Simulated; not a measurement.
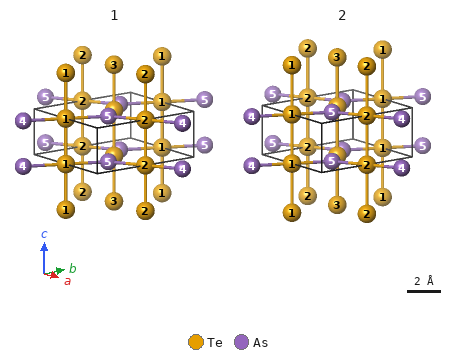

Two geometries of a crystal of Te3As2 (a generated structure, set up in P6/mmm) (coarse preliminary run), drawn at one scale. One is the start of a relaxation, the other its converged end. Style: ball-and-stick. Shown: the cell of the calculation, slightly off an axis.

Method: DFT PBE, scalar-relativistic, plane waves, PAW. Set-up: plane-wave cutoff 420 eV; k-point mesh 3 × 3 × 6; occupations gaussian; smearing width 0.1 eV; no spin polarisation; cell and atoms relaxed; force threshold 0.04 eV/Å; at most 70 steps.

Q: Which of the two is the end point?

A: Structure 1 is the relaxed one. The energy falls by 79.8 meV per atom in 3 accepted moves (5 points after the start). All forces vanish by symmetry, so only the cell relaxes. The pressure goes from 0.46 to 0.00 GPa. The line search rejected the trial step at point 3 of the run, counted from 0. The SCF was repeated once at an unchanged geometry on a basis and grid sized afresh for the cell, which shifted the energy by 0.3 meV per atom at most. No atom moves by more than 0.005 Å relative to the cell. The volume changes by +4.7 %, with a = b 9.409 → 9.999 Å (+6.3 %), c 3.090 → 2.865 Å (−7.3 %). Among the contacts that change: Te1–Te1 3.090 → 2.865 Å, Te1–As4 2.716 → 2.886 Å. The space group stays P6/mmm (No. 191). Cost: 2.4 min on 1 thread of Intel(R) Xeon(R) Processor @ 2.50GHz (Skylake/Cascade Lake), on a shared host, peak memory 0.54 GiB.
